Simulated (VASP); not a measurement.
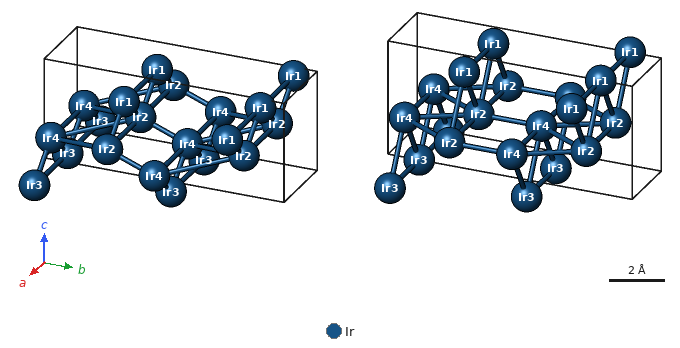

Two geometries of solid Ir (a generated structure, set up in Cmce), drawn at one scale. One is the start of a relaxation, the other its converged end. Style: ball-and-stick. Shown: the conventional cell (2 times the calculation's cell), repeated 2 × 1 × 1 with one cell outlined, from a free direction. Lengths and directions refer to the drawn axes.

Theory: Kohn-Sham DFT of a periodic cell, PBE, VASP PAW PBE potentials, recommended (VASP 6.6.1). Settings: plane-wave cutoff 600 eV; k-point mesh 6 × 6 × 4; occupations gaussian; smearing width 0.1 eV; no spin polarisation.

Question: Which geometry has the lower energy?

Answer: The right one is the relaxed one. The run lets cell and atoms move. Over 27 geometry steps the energy falls by 4972 meV per atom. The largest force component goes from 16 to 0.03 eV/Å. The pressure goes from 188.71 to 0.28 GPa. The largest moves relative to the cell, 0.51 Å, are those of Ir1, Ir2, Ir3 and Ir4. Ir3 goes along [0 1 −3]. Cell: a 3.055 → 2.697 Å (−11.7 %), b 9.692 → 9.861 Å (+1.7 %), c 4.043 → 4.620 Å (+14.3 %). Volume +2.6 %. Near-neighbour distances that change, for instance: Ir1–Ir2 2.002 → 2.671 Å, Ir1–Ir3 3.398 → 2.759 Å, Ir1–Ir3 (another image) 2.034 → 2.524 Å, Ir1–Ir2 (another image) 3.145 → 2.678 Å. The space group (tolerance 0.01 Å) goes from Cmce (No. 64) to Fmmm (No. 69). At step 1 the optimiser overshot: the energy rose above the start, and later steps came back.

Limits of the set-up: the k-point mesh may be coarse for a cell with partly filled bands.

The PBE cell relaxation behind this (4 atoms in its input) took 19 min of wall time on one MPI rank of Intel Xeon 6975P-C (Granite Rapids). Launch command: `mpirun -np 1 vasp_std > vasp.out`. The host was shared with other jobs, which can slow a run.
